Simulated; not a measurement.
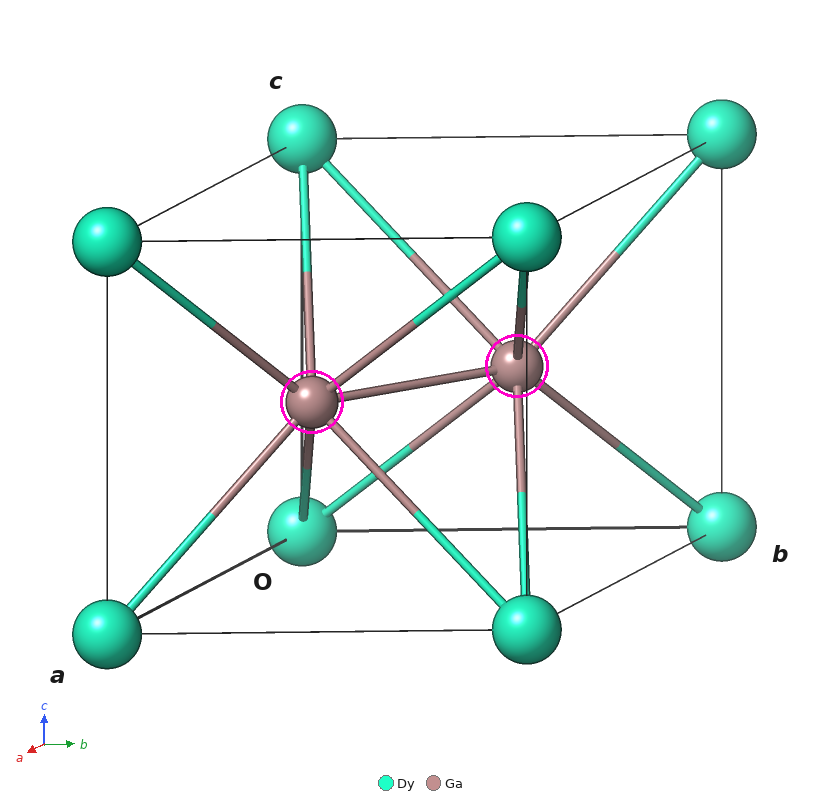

Crystal: DyGa2, the end point of a relaxation at fixed volume with DFT PBEsol, scalar-relativistic, plane waves, PAW. One unit cell; the ringed atoms, with their copies on corners, edges and faces, form one crystallographic orbit. Symmetry computed with spglib at a tolerance of 0.002 Å; standard conventional cell.

a = 4.205 Å, b = 4.205 Å, c = 4.089 Å, α = 90.00°, β = 90.00°, γ = 120.00°; space group P6/mmm (No. 191).

Q: Which Wyckoff position do the ringed atoms fill?

A: Ga on 2d, site symmetry -6m2: 24 operations a cell over 12 that keep the site give 2 atoms, with 0 free parameters.

Q: List their coordinates.

A: (1/3, 2/3, 1/2); (2/3, 1/3, 1/2).

The PBEsol fixed-volume relaxation behind this (3 atoms in its input) took 15 s (wall time) on 4 threads (processor not recorded). The program was a development build.
